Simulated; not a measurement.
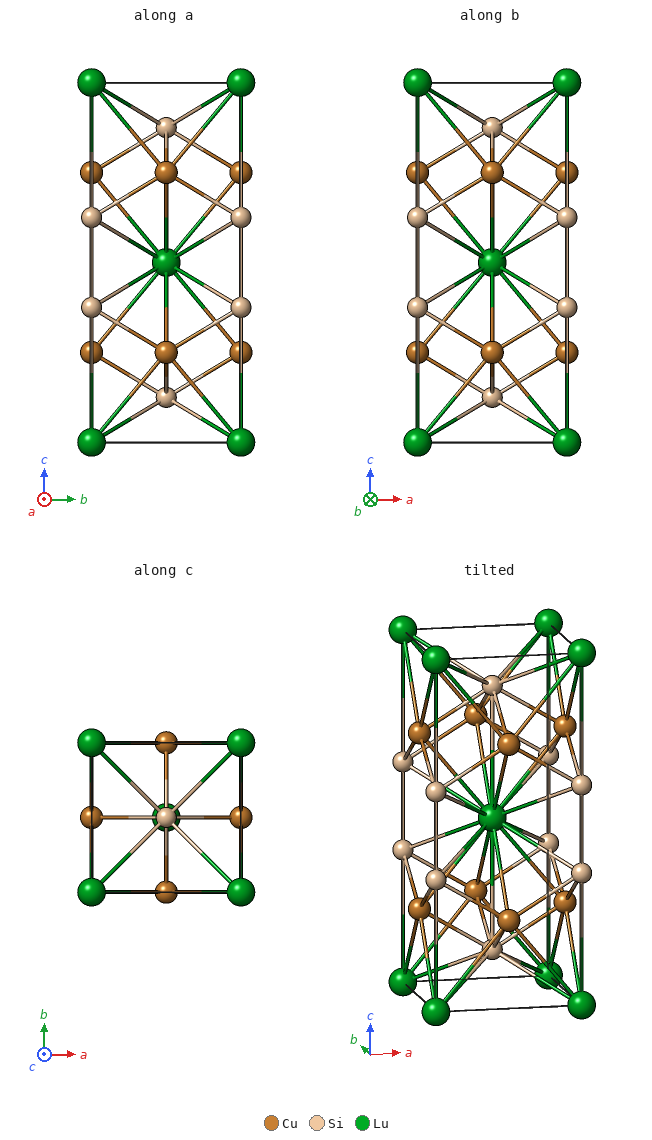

Drawn in the ball-and-stick manner and seen along the a axis, along the b axis, along the c axis and slightly off an axis. One conventional unit cell is framed, with atoms on its boundary repeated.

Lattice parameters: a = 4.0669 Å, b = 4.0669 Å, c = 9.7967 Å, α = 90.000°, β = 90.000°, γ = 90.000°.

Transcribe the picture into a CIF with its space group and independent sites.

```cif
data_structure
_symmetry_space_group_name_H-M 'I 4/m m m'
_symmetry_Int_Tables_number 139
_cell_length_a 4.0669
_cell_length_b 4.0669
_cell_length_c 9.7967
_cell_angle_alpha 90.000
_cell_angle_beta 90.000
_cell_angle_gamma 90.000
_cell_volume 162.03
loop_
_atom_site_label
_atom_site_type_symbol
_atom_site_symmetry_multiplicity
_atom_site_Wyckoff_symbol
_atom_site_fract_x
_atom_site_fract_y
_atom_site_fract_z
_atom_site_occupancy
Cu1 Cu 4 d 0.0000 0.5000 0.2500 1
Si1 Si 4 e 0.0000 0.0000 0.3750 1
Lu1 Lu 2 a 0.0000 0.0000 0.0000 1
```

What is drawn is a generated cell, made by putting these elements into a known structure type (the compound may or may not exist in this form); it hasn't been relaxed. A calculation with the program used it as input.

At this level of theory the cell isn't at rest (stretched, at -5 GPa and force components up to 1.0 eV/Å), so its distances can differ from those at equilibrium, the more so the softer the solid.

Cost: the run behind this (5 atoms in its input) took 45 s of wall time on one thread (processor not recorded). The program was a development build.
